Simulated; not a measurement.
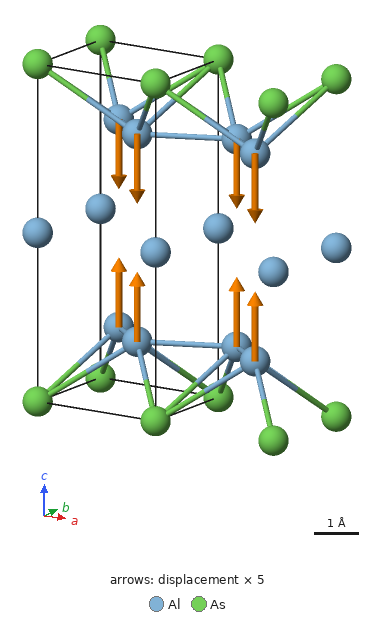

A relaxation of a crystal of Al5As (a generated structure, set up in P6/mmm) (coarse preliminary run). The starting structure is drawn; orange arrows show the displacements (the part carried along by the change of the cell is left out), 5 times their true length.

A ball-and-stick model of the cell of the calculation, repeated 2 × 1 × 1 with one cell outlined, seen slightly off an axis.

Theory: DFT PBE, scalar-relativistic, plane waves, PAW. Set-up: plane-wave cutoff 420 eV; k-point mesh 6 × 6 × 2; occupations gaussian; smearing width 0.1 eV; no spin polarisation; cell and atoms relaxed; force threshold 0.04 eV/Å; at most 70 steps.

Which element moves most?

Aluminium: up to 0.33 Å, against 0.00 Å for arsenic.

Describe the change and its energy.

The largest moves relative to the cell, 0.33 Å, are those of Al atoms. As stays in place. The drawn cell changes as follows: a = b 4.256 → 4.514 Å (+6.1 %), c 7.905 → 6.131 Å (−22.4 %); the volume changes by −12.7 %. Among the contacts that change: Al–As 3.952 → 3.066 Å, Al–Al 2.457 → 2.606 Å, Al–As 2.890 → 3.011 Å, Al–Al 3.042 → 3.014 Å. The space group stays P6/mmm (No. 191). After 6 accepted moves (7 points after the start) the energy has fallen by 1.870 eV per cell of the calculation. Largest force component: 0.81 eV/Å at the start, 0.0082 eV/Å at the end. Pressure: 5.13 GPa at the start and 0.03 GPa at the end. The SCF was repeated once at an unchanged geometry on a basis and grid sized afresh for the cell, which shifted the energy by 2.5 meV per cell of the calculation at most. The run took 18 s on 1 thread of Intel(R) Xeon(R) CPU @ 2.80GHz (Skylake/Cascade Lake) (shared host), peak memory 0.44 GiB.

Limits of the set-up: the k-point mesh may be coarse for a cell with partly filled bands.
